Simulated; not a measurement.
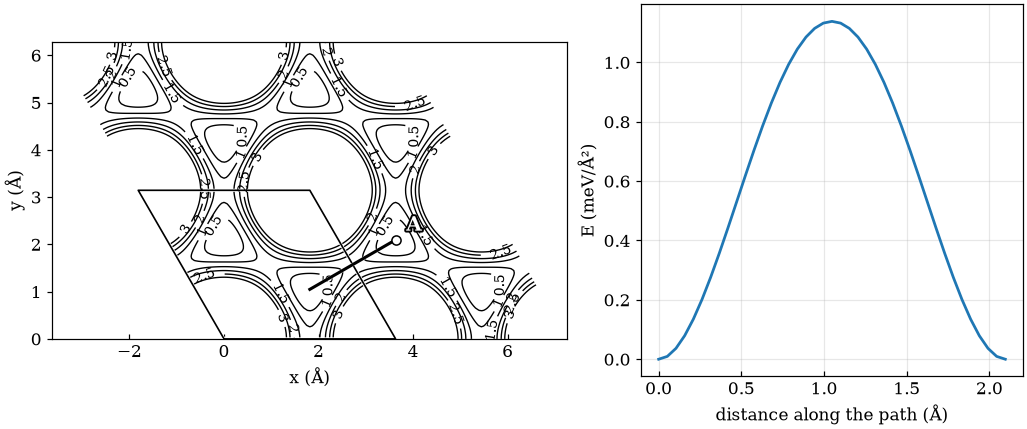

A bilayer of two NbTe₂ sheets of the 1H type (6 atoms in the cell). The upper layer of a bilayer is slid over the lower one; relaxed at each slide: nothing; the origin of the map has Te6 above Te2; the distance between the facing planes is held at 3.48 Å. Places are given modulo a cell vector. The map is drawn in real space over the plane of the slide. The grid has 6 × 6 points; 7 points were computed and 29 follow by symmetry. Energies: meV/Å², counted from the lowest grid point. At a held distance the lowest stacking need not be the one that binds best once the distance relaxes. Theory: DFT PBE+D3(BJ), scalar-relativistic, plane waves, PAW. Settings: cutoff 420 eV, k-mesh 9×9×1, gaussian smearing 0.1 eV, no spin polarisation.

The picture shows contour lines labelled in meV/Å² (none above 3), a line along the lowest path, the outline of one cell of the 2 × 2 shown, the energy along the path at the right, the start A. Between grid points the surface is interpolated.

Q: Describe the path and its barrier.

A: The easiest path leads from the well at (2/6, 4/6) of the cell vectors to a well of about the same depth at (4/6, 2/6) of the cell vectors. Its highest point lies about 1.1 meV/Å² above the bottom of the first well on the interpolated surface, at (0/6, 3/6) of the cell vectors. This is the barrier on the constrained surface; relaxing the other coordinates would change it.

Timing: the run behind this (6 atoms in its input) took 92 s of wall time on one thread of AMD EPYC 9R45 (Zen 5). Launch command: `dft run input.yaml --threads 1 --pin off --max-ram 3072MiB --backend cpu --events-out ev --progress --plain --runs-dir out`. The host was shared with other jobs. The program was a development build.
